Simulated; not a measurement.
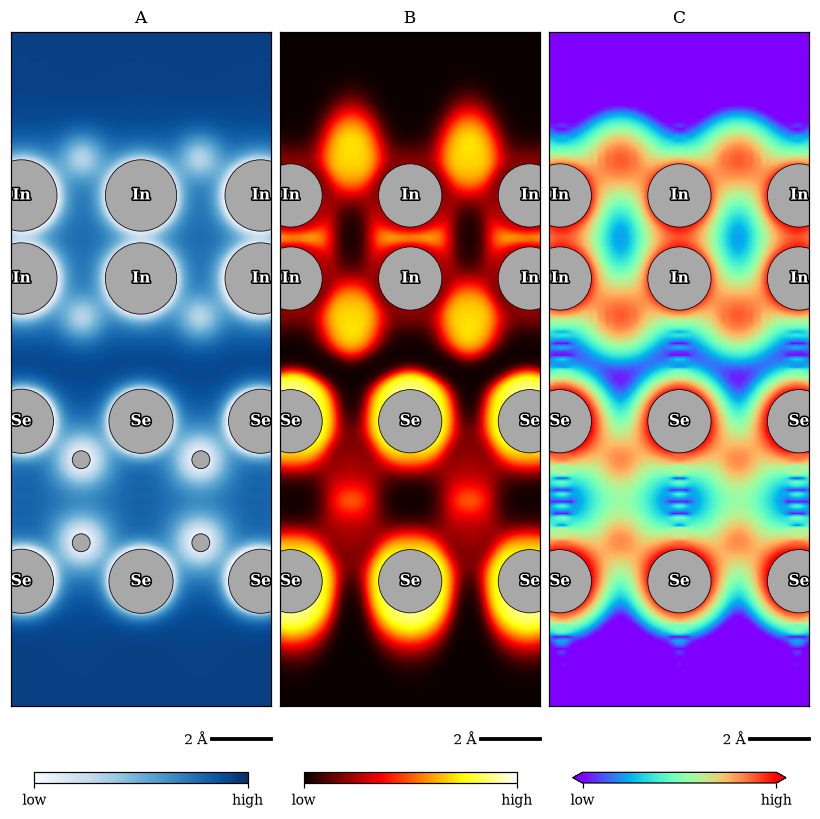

InSe (slab): 3 fields on the (11̄0) plane of the calculation cell, a cut from vacuum to vacuum, with unlabelled colour scales. Grey discs cover the atomic cores.

A point of a scan over the structure, not its minimum; PAW files of the earlier set (soft_1).

These are results of an electronic-structure code, DFT PBE+D3(BJ), scalar-relativistic, plane waves, PAW, not measurements.

Which field does each panel show? The fields are: electron localisation function, electrostatic potential energy of an electron and valence pseudo-density.

Answer. Panel A: electrostatic potential energy of an electron (low next to the atoms, rising into the space between them). Panel B: electron localisation function. Panel C: valence pseudo-density. From the grid: In–In (2.79 Å): ρ is about 0.33 e/Å³ halfway; the ELF reaches about 0.55 near the midpoint.

The PBE+D3(BJ) single point behind this (8 atoms in its input) needed 52 s of wall time on one thread of Arm Neoverse V1, with a peak memory of 0.62 GiB. The host was shared with other jobs. The program was a development build.
